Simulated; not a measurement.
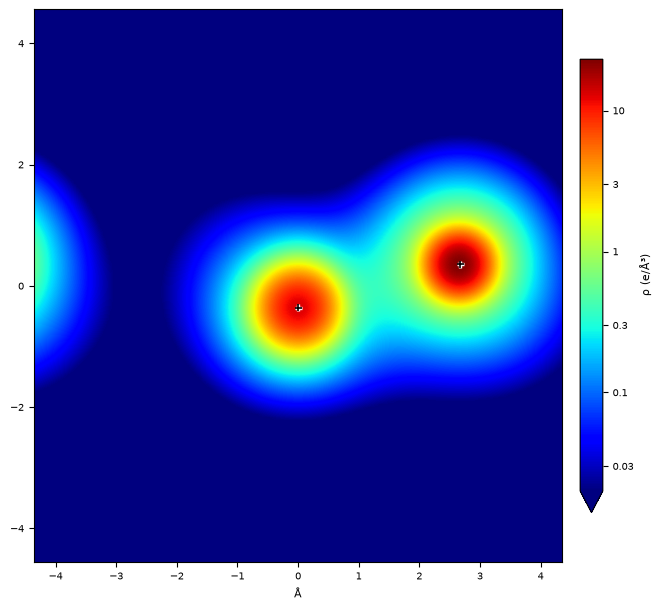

The valence pseudo-density on a plane through atoms (crosses mark nuclei in the plane).

All numbers below come from DFT, r2SCAN, plane waves, PAW.

Candidates:
A. InSb (slab), a = 4.63 Å, b = 4.63 Å, c = 24.60 Å, α = 90.00°, β = 90.00°, γ = 120.00°. Started from the honeycomb monolayer prototype, which need not be the ambient phase.
B. WSe2 (slab), a = 3.30 Å, b = 3.30 Å, c = 44.82 Å, α = 90.00°, β = 90.00°, γ = 120.00°. Started from the bilayer, stacking A'B prototype, which need not be the ambient phase.

Q: Which candidate gave the map?

A: Candidate A: InSb on the (110) plane of the calculation cell, a cut from vacuum to vacuum, which holds In and Sb. In–Sb (2.77 Å): ρ at the midpoint is about 0.38 e/Å³.

Of two timed runs behind this (inputs of 2 to 6 atoms), the shorter took 24 s of wall time and the longer 32 s, on 2 threads of AMD EPYC 7R13 (Zen 3), plus one NVIDIA H100 GPU for one of the runs. The hosts were shared with other jobs. The program was a development build.
